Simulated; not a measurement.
# C: a changed input and its effect

System: C (R-3m, 6 atoms in the cell).
Method of run 1: DFT PBE, scalar-relativistic, plane waves, PAW, no spin polarisation.

The structure was made by a generator, so it may or may not be a known phase. Text and figures count atoms from 1; the logs count them from 0 in places.

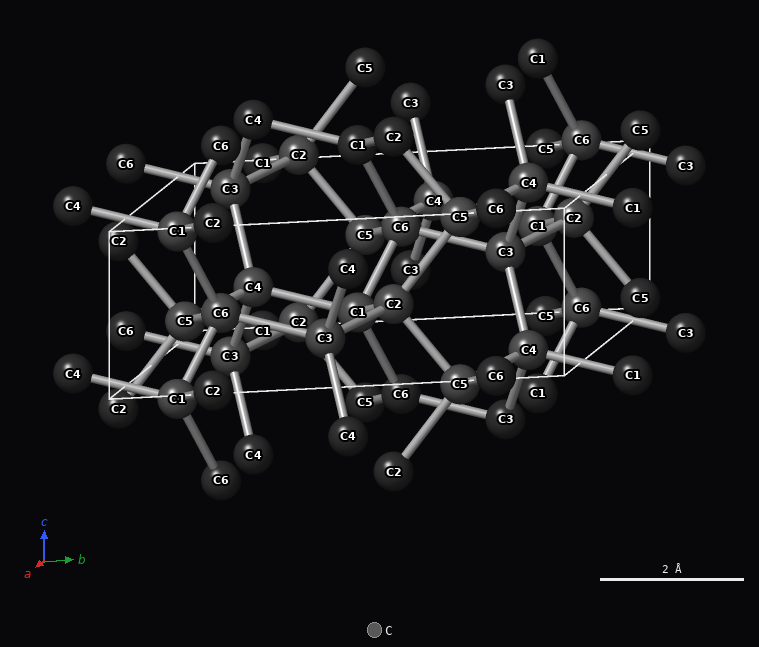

Figure 1. The input geometry (ball-and-stick view of the cell 3 times as large as that of the calculation, set on its symmetry axes, seen slightly off an axis; neighbours outside the cell are drawn fainter; atoms are numbered from 1 in the order of the input). Near neighbours in the crystal (not all of them lie inside the picture): C has 4 C at 1.46 to 1.58 Å.

### Input file, run 1
```yaml
crystal:
  lattice:
    - [3.39524086, 1.96024323, 0.79102956]
    - [-3.39524086, 1.96024323, 0.79102956]
    - [0.0, -3.92048645, 0.79102956]
  atoms:
    - { symbol: C, position: [0.80620903, 0.185148, 0.80620903] }
    - { symbol: C, position: [0.19379097, 0.19379097, 0.814852] }
    - { symbol: C, position: [0.185148, 0.80620903, 0.80620903] }
    - { symbol: C, position: [0.814852, 0.19379097, 0.19379097] }
    - { symbol: C, position: [0.80620903, 0.80620903, 0.185148] }
    - { symbol: C, position: [0.19379097, 0.814852, 0.19379097] }
basis:
  ecutwfc: 420
kpoints:
  mp_grid: { grid: [6, 6, 6] }
hamiltonian:
  xc: pbe
scf:
  occupations: { method: gaussian, width: 0.1 }
  lower_state_search: "off"
output:
  forces: true
  stress: true
  eigenvalues: true
```

Launched with:
```bash
dft run input.yaml --threads 1 --pin off --max-ram 2560MiB --backend cpu --events-out ev --progress --plain --runs-dir out
```

Hardware: 1 thread of Arm Neoverse V2, 24 GiB of memory available, shared host.

### Output, shortened to warnings, some set-up lines, iterations and results (run 1)
```
Basis set: ecut = 420 eV, 603 PW (Γ), exchange–correlation on 54×54×54 points (8 copies of the dense FFT grid, shifted against one another)
Symmetry: 12 space group operations
k-points: 32 of 216
Initial density: superposition of atomic densities (neutral atoms: chi_scale 0, normalization atom), corrected by the library's trained network
[...]
SCF iter   1: F=—  HF=-1500.335542 eV  |F-HF|=—  |Δ(HF+E_count)|=         —  Δρ=6.98e-3  dr2=8.21e-3  ethr=1.77e-3  ⟨swp⟩=5.5  Hψ=3067  notcnv=0  defer=2
SCF iter   2: F=—  HF=-1500.334562 eV  |F-HF|=—  |Δ(HF+E_count)|=   9.80e-4  Δρ=3.40e-3  dr2=1.48e-3  ethr=3.42e-5  ⟨swp⟩=2.1  Hψ=1138  notcnv=0  defer=4
SCF iter   3: F=—  HF=-1500.334907 eV  |F-HF|=—  |Δ(HF+E_count)|=   3.45e-4  Δρ=4.30e-4  dr2=2.12e-5  ethr=6.17e-6  ⟨swp⟩=2.3  Hψ=914  notcnv=0
SCF iter   4: F=—  HF=-1500.334917 eV  |F-HF|=—  |Δ(HF+E_count)|=   1.03e-5  Δρ=6.47e-5  dr2=5.03e-7  ethr=8.84e-8  ⟨swp⟩=2.2  Hψ=863  notcnv=0
SCF iter   5: F=-1500.334918 eV  HF=-1500.334918 eV  |F-HF|=1.91e-8  |Δ(HF+E_count)|=   6.39e-7  Δρ=1.01e-5  dr2=1.85e-8  ethr=2.10e-9  ⟨swp⟩=2.2  Hψ=931  notcnv=0
SCF iter   6: F=-1500.334918 eV  HF=-1500.334918 eV  |F-HF|=2.16e-10  |Δ(HF+E_count)|=   2.44e-8  Δρ=1.52e-6  dr2=6.30e-10  ethr=7.72e-11  ⟨swp⟩=4.0  Hψ=2154  notcnv=0
SCF 1 converged in 6 iterations: F = -1500.334918 eV  dr2 = 6.30e-10
SCF converged after 6 iterations
Free energy (F): -1500.334918 eV
Harris-Foulkes:  -1500.334918 eV  (|F-HF|=2.16e-10)
Internal energy: -1500.334918 eV  (E = F + TS)
E sigma→0 (E₀):  -1500.334918 eV
Fermi energy:    15.669636 eV
--- Per-component energies (eV) ---
  E_band       = 129.850928
  E_kinetic    = 570.825216
  E_local      = -377.857093  (includes V_loc(G=0)·N_el)
  E_nonlocal   = 163.637571
  E_hartree    = 91.408832
  E_xc         = -296.378386
  E_vxc        = -368.288206  (∫ρ·V_xc dr)
  E_paw        = -596.418497  (= ΣΔE_a)
  E_vpaw       = -41.284351  (= ΣTr[D̂ρ^β])
  E_aug_tail   = 0.000045  (compensation charges beyond the density's cutoff)
  E_ewald      = -1055.552605
  E_smearing   = -0.000000  (= −TS)
  E_closure    = -0.000000  (closes the sum)
  Σ components = -1500.334918   (vs F -1500.334918, Δ=0.00e0)
--- Forces (eV/Å), atoms counted from 1 ---
  atom   1  C     -0.07776506     0.04489768     2.84114839
  atom   2  C      0.00000000     0.08979535    -2.84114839
  atom   3  C      0.07776506     0.04489768     2.84114839
  atom   4  C     -0.07776506    -0.04489768    -2.84114839
  atom   5  C      0.00000000    -0.08979535     2.84114839
  atom   6  C      0.07776506    -0.04489768    -2.84114839
  max |Σ_I F_I| component: 4.44e-16 eV/Å
--- Stress (GPa, compression-positive) ---
       51.307648       0.000000       0.000000
       -0.000000      51.307648       0.000000
        0.000000       0.000000      55.769608
  P = ⅓ Tr σ = 52.7950 GPa (527.950 kbar)
```

The input of run 2 differs as follows (lines with − go, lines with + come):
```diff
-    - [3.39524086, 1.96024323, 0.79102956]
-    - [-3.39524086, 1.96024323, 0.79102956]
-    - [0.0, -3.92048645, 0.79102956]
+    - [3.5274430802, 2.0365702119, 0.8453277789]
+    - [-3.5274430802, 2.0365702119, 0.8453277789]
+    - [0.0, -4.0731404238, 0.8453277789]
-    - { symbol: C, position: [0.80620903, 0.185148, 0.80620903] }
-    - { symbol: C, position: [0.19379097, 0.19379097, 0.814852] }
-    - { symbol: C, position: [0.185148, 0.80620903, 0.80620903] }
-    - { symbol: C, position: [0.814852, 0.19379097, 0.19379097] }
-    - { symbol: C, position: [0.80620903, 0.80620903, 0.185148] }
-    - { symbol: C, position: [0.19379097, 0.814852, 0.19379097] }
+    - { symbol: C, position: [0.836372145, 0.2113873474, 0.836372145], spin: 1.0 }
+    - { symbol: C, position: [0.163627855, 0.163627855, 0.7886126526], spin: 1.0 }
+    - { symbol: C, position: [0.2113873474, 0.836372145, 0.836372145], spin: 1.0 }
+    - { symbol: C, position: [0.7886126526, 0.163627855, 0.163627855], spin: 1.0 }
+    - { symbol: C, position: [0.836372145, 0.836372145, 0.2113873474], spin: 1.0 }
+    - { symbol: C, position: [0.163627855, 0.7886126526, 0.163627855], spin: 1.0 }
+  populations: true
+magnetization:
+  spin_polarized: true
```

How does run 2 compare with run 1?

With the same functional and potentials, run 2 lies 194.5 meV per atom lower. The gap of 1.62 eV on the mesh closes. The pressure goes from 52.79 to −0.08 GPa. The largest force goes from 2.843 to 0.011 eV/Å. The volume per atom goes from 5.26 to 6.07 Å³. With spin allowed, the absolute moment of the cell comes to 0.00 μB. The SCF takes 12 iterations against 6. The plane waves at Γ go from 603 to 711. The two runs start from different initial densities, which also moves the count.

### Output, shortened to warnings, some set-up lines, iterations and results (run 2)
```
WARN: the starting moments were not kept: the SCF closed with an absolute magnetisation of 1.9e-6 μB, where they sum to 6 μB in size (6 sites). That is at most 0.1 of that sum. Measured as dr2_m measures the in/out step, that magnetisation stands 6.2e-13 eV from none, at or under the dr2_threshold of 1.0e-7 eV: it is no larger than a step whose dr2_m would equal this threshold. The system may …
Basis set: ecut = 420 eV, 711 PW (Γ), exchange–correlation on 60×60×60 points (8 copies of the dense FFT grid, shifted against one another)
Symmetry: 12 space group operations
k-points: 32 of 216
Initial density: superposition of atomic densities (chi_scale 0.1, normalization cell)
[...]
SCF iter   1: F=—  HF=-1500.587901 eV  |F-HF|=—  |Δ(HF+E_count)|=         —  Δρ=1.37e-1 (↑9.42e-2 ↓1.37e-1)  dr2=4.82e0  dr2_m=3.11e0  M=0.054 μB ∫|m|=0.093 μB  β_m=0.30  …
SCF iter   2: F=—  HF=-1501.269440 eV  |F-HF|=—  |Δ(HF+E_count)|=   6.82e-1  Δρ=9.91e-2 (↑6.69e-2 ↓9.91e-2)  dr2=2.90e0  dr2_m=1.53e0  M=0.011 μB ∫|m|=0.044 μB  β_m=0.30  …
SCF iter   3: F=—  HF=-1500.833634 eV  |F-HF|=—  |Δ(HF+E_count)|=   4.36e-1  Δρ=4.75e-2 (↑4.75e-2 ↓4.71e-2)  dr2=5.10e-2  dr2_m=7.22e-1  M=0.018 μB ∫|m|=0.032 μB  β_m=0.30  …
SCF iter   4: F=—  HF=-1501.182882 eV  |F-HF|=—  |Δ(HF+E_count)|=   3.49e-1  Δρ=3.33e-2 (↑3.29e-2 ↓3.33e-2)  dr2=1.94e-2  dr2_m=3.57e-1  M=0.009 μB ∫|m|=0.022 μB  β_m=0.30  …
SCF iter   5: F=—  HF=-1501.363113 eV  |F-HF|=—  |Δ(HF+E_count)|=   1.80e-1  Δρ=2.29e-2 (↑2.28e-2 ↓2.29e-2)  dr2=3.53e-4  dr2_m=1.74e-1  M=0.009 μB ∫|m|=0.016 μB  β_m=0.30  …
SCF iter   6: F=—  HF=-1501.433442 eV  |F-HF|=—  |Δ(HF+E_count)|=   7.03e-2  Δρ=1.61e-2 (↑1.61e-2 ↓1.59e-2)  dr2=5.40e-5  dr2_m=8.56e-2  M=0.008 μB ∫|m|=0.013 μB  β_m=0.30  …
SCF iter   7: F=—  HF=-1501.467981 eV  |F-HF|=—  |Δ(HF+E_count)|=   3.45e-2  Δρ=1.13e-2 (↑1.13e-2 ↓1.12e-2)  dr2=2.41e-5  dr2_m=4.22e-2  M=0.006 μB ∫|m|=0.010 μB  β_m=0.65  …
SCF iter   8: F=—  HF=-1501.501733 eV  |F-HF|=—  |Δ(HF+E_count)|=   3.38e-2  Δρ=9.77e-5 (↑9.64e-5 ↓9.77e-5)  dr2=1.72e-7  dr2_m=3.06e-6  M=0.000 μB ∫|m|=0.001 μB  β_m=0.82  …
SCF iter   9: F=—  HF=-1501.501739 eV  |F-HF|=—  |Δ(HF+E_count)|=   5.25e-6  Δρ=2.61e-5 (↑2.61e-5 ↓2.58e-5)  dr2=2.40e-9  dr2_m=2.24e-7  M=0.000 μB ∫|m|=0.000 μB  β_m=0.91  …
SCF iter  10: F=-1501.501739 eV  HF=-1501.501739 eV  |F-HF|=8.09e-11  |Δ(HF+E_count)|=   4.12e-7  Δρ=2.14e-6 (↑1.38e-6 ↓2.14e-6)  dr2=1.30e-9  dr2_m=7.72e-10  M=0.000 μB …
SCF iter  11: F=-1501.501739 eV  HF=-1501.501739 eV  |F-HF|=1.85e-10  |Δ(HF+E_count)|=  7.75e-10  Δρ=6.09e-7 (↑6.09e-7 ↓4.41e-7)  dr2=3.12e-10  dr2_m=5.32e-11  M=0.000 μB …
SCF iter  12: F=-1501.501739 eV  HF=-1501.501739 eV  |F-HF|=4.77e-12  |Δ(HF+E_count)|=  4.73e-11  Δρ=1.75e-7 (↑1.56e-7 ↓1.75e-7)  dr2=1.73e-11  dr2_m=6.66e-12  M=0.000 μB …
SCF 1 converged in 12 iterations: F = -1501.501739 eV  dr2 = 1.73e-11
SCF converged after 12 iterations
Magnetization: 0.0000 μB (12.0000 up, 12.0000 down)
Absolute magnetization: 0.0000 μB (∫|ρ↑−ρ↓|, with the PAW one-centre terms)
Spin contamination: 0.0000 ħ² per cell (⟨S²⟩ above its minimum at these occupations)
Per-site moments (μB) at R_I (Å): [(1.23013155467622e-8, 0.6007215407215462), (1.2301315530287236e-8, 0.6007215407215465), (1.230131552478423e-8, 0.6007215407215462), (1.2301315529092576e-8, 0.6007215407215462), (1.2301315532059496e-8, 0.6007215407215465), (1.2301315546593403e-8, …
Free energy (F): -1501.501739 eV
Harris-Foulkes:  -1501.501739 eV  (|F-HF|=4.77e-12)
Internal energy: -1501.501370 eV  (E = F + TS)
E sigma→0 (E₀):  -1501.501555 eV
Entropy (-TS):   -0.000369 eV (-0.061 meV/atom)
Fermi energy:    13.134757 eV
--- Per-component energies (eV) ---
  E_band       = 83.096941
  E_kinetic    = 546.436031
  E_local      = -431.979309  (includes V_loc(G=0)·N_el)
  E_nonlocal   = 160.516655
  E_hartree    = 103.511330
  E_xc         = -290.019784
  E_vxc        = -359.838380  (∫ρ·V_xc dr)
  E_paw        = -594.619293  (= ΣΔE_a)
  E_vpaw       = -39.060812  (= ΣTr[D̂ρ^β])
  E_aug_tail   = 0.000045  (compensation charges beyond the density's cutoff)
  E_ewald      = -995.347046
  E_smearing   = -0.000369  (= −TS)
  E_closure    = 0.000000  (closes the sum)
  Σ components = -1501.501739   (vs F -1501.501739, Δ=0.00e0)
--- Forces (eV/Å), atoms counted from 1 ---
  atom   1  C     -0.00109690     0.00063330     0.01070155
  atom   2  C     -0.00000000     0.00126659    -0.01070155
  atom   3  C      0.00109690     0.00063330     0.01070155
  atom   4  C     -0.00109690    -0.00063330    -0.01070155
  atom   5  C     -0.00000000    -0.00126659     0.01070155
  atom   6  C      0.00109690    -0.00063330    -0.01070155
  max |Σ_I F_I| component: 4.38e-17 eV/Å
--- Stress (GPa, compression-positive) ---
        0.010243      -0.000000       0.000000
       -0.000000       0.010243       0.000000
        0.000000       0.000000      -0.268526
  P = ⅓ Tr σ = -0.0827 GPa (-0.827 kbar)
--- Löwdin populations: 6 sites ---
  site symbol       q [e]    m [muB]
     0      C      3.9821     0.0000
     1      C      3.9821     0.0000
     2      C      3.9821     0.0000
     3      C      3.9821     0.0000
     4      C      3.9821     0.0000
     5      C      3.9821     0.0000
  spilling = 0.004463 (of n_electrons = 24.000000)
```

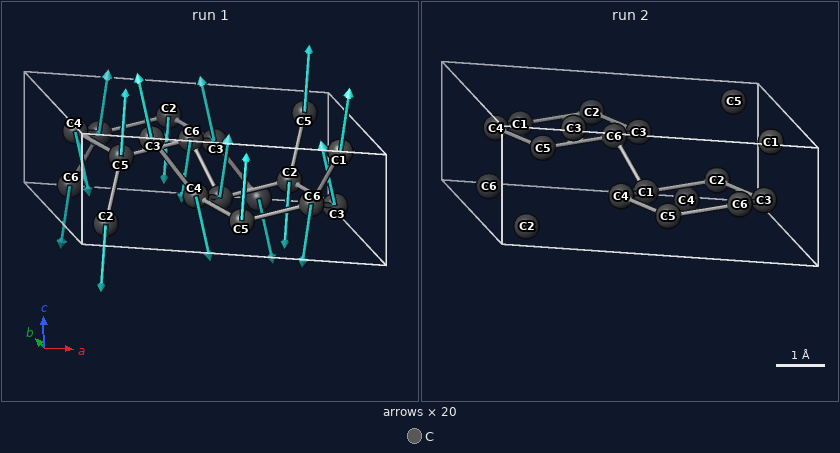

Figure 2. The two input geometries at one scale (ball-and-stick view of the cell 3 times as large as that of the calculation, set on its symmetry axes, seen slightly off an axis). The teal arrows on the first give the shifts of the atoms relative to the cell, with their mean removed, magnified 20 times. The largest moves relative to the cell, 0.075 Å, are those of C1, C2, C3, C4, C5 and C6. (The mean shift of all atoms is removed.) The drawn cell changes as follows: a = b 6.790 → 7.055 Å (+3.9 %), c 2.373 → 2.536 Å (+6.9 %); the volume changes by +15.3 %. Among the contacts that change: C1–C6 1.579 → 1.809 Å, C1–C2 1.520 → 1.540 Å.

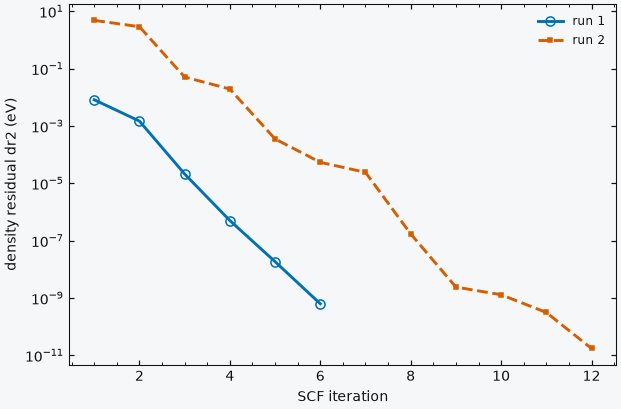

Figure 3. Convergence of the two runs: density residual dr2 against the SCF iteration. Run 1 takes 6 iterations in all, and run 2 takes 12.

### The two runs side by side

| quantity | run 1 | run 2 |
| --- | --- | --- |
| outcome | converged | converged |
| free energy per atom (eV) | −250.0558 | −250.2503 |
| gap on the mesh (eV) | 1.62 | 0.00 |
| pressure (GPa) | 52.79 | −0.08 |
| volume per atom (Å³) | 5.26 | 6.07 |
| largest force (eV/Å) | 2.843 | 0.011 |
| SCF iterations | 6 | 12 |
| irreducible k-points | 32 | 32 |
| plane waves at Γ | 603 | 711 |
| net moment of the cell (μB) | – | 0.00 |
| absolute moment of the cell (μB) | – | 0.00 |
| wall time (shared host) | 1.1 s | 4.5 s |

For run 1: The cell is under a pressure of 53 GPa at this level, so it is not at its volume of zero pressure. For run 2: Warnings: starting moments were lost or changed.
